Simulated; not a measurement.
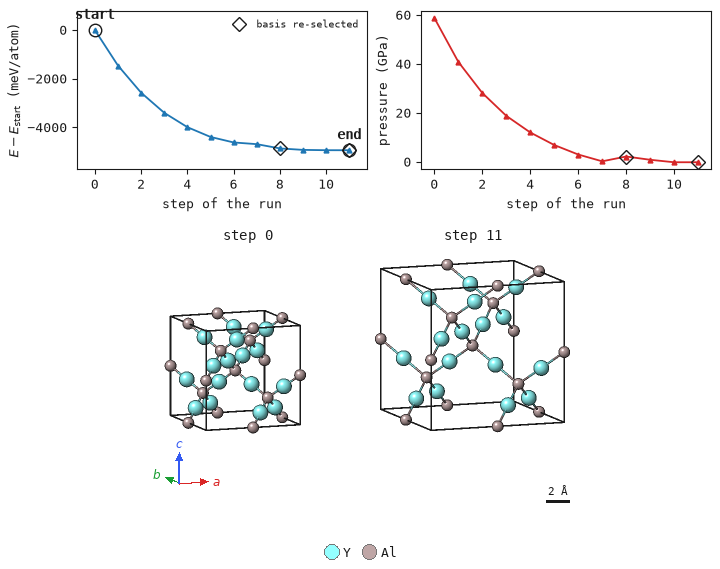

First and last geometry of a relaxation of solid Y2Al (built on the beta-cristobalite_227 type) (coarse preliminary run), with the history of the run. Style: ball-and-stick. Shown: the conventional cell (4 times the calculation's cell), slightly off an axis. Lengths and directions refer to the drawn axes.

Case: beta-cristobalite type (Fd-3m, No. 227).

Theory: DFT PBE, scalar-relativistic, plane waves, PAW.

Input
```yaml
crystal:
  lattice:
    - [0.0, 4.533134765, 4.533134765]
    - [4.533134765, 0.0, 4.533134765]
    - [4.533134765, 4.533134765, 0.0]
  atoms:
    - { symbol: "Y", position: [0.625, 0.625, 0.625] }
    - { symbol: "Y", position: [0.125, 0.625, 0.625] }
    - { symbol: "Y", position: [0.625, 0.625, 0.125] }
    - { symbol: "Y", position: [0.625, 0.125, 0.625] }
    - { symbol: Al, position: [0.5, 0.5, 0.5] }
    - { symbol: Al, position: [0.75, 0.75, 0.75] }
basis:
  ecutwfc: 420
kpoints:
  mp_grid: { grid: [4, 4, 4] }
hamiltonian:
  xc: pbe
scf:
  occupations: { method: gaussian, width: 0.1 }
  lower_state_search: "off"
output:
  forces: true
  stress: true
  eigenvalues: true
relax:
  adjacent_minimum: "off"
  f_tol: 0.04
  max_steps: 70
  cell: { stress_tol: 0.4 }
```

Launched with:
```bash
dft run input.yaml --threads 1 --pin off --max-ram 2560MiB --backend cpu --events-out ev --progress --plain --runs-dir out
```

> Read the history and describe the run.

It converged. The energy falls by 4939 meV per atom in 9 accepted moves (11 points after the start). All forces vanish by symmetry, so only the cell relaxes. The pressure goes from 58.77 to −0.15 GPa. The SCF was repeated twice at an unchanged geometry on a basis and grid sized afresh for the cell, which shifted the energy by 175 meV per atom at most. No atom moves by more than 0.005 Å relative to the cell. Cell: a = b = c 9.066 → 12.842 Å (+41.6 %). Volume +184.2 %. Among the contacts that change: Y1–Y2 3.205 → 4.540 Å, Y1–Al5 1.963 → 2.780 Å. The space group stays Fd-3m (No. 227).

Timing: the PBE cell relaxation behind this (6 atoms in its input) took 60 s of wall time on one thread of Arm Neoverse V1, with a peak memory of 0.65 GiB. The host was shared, so the time is rough. The program was a development build.
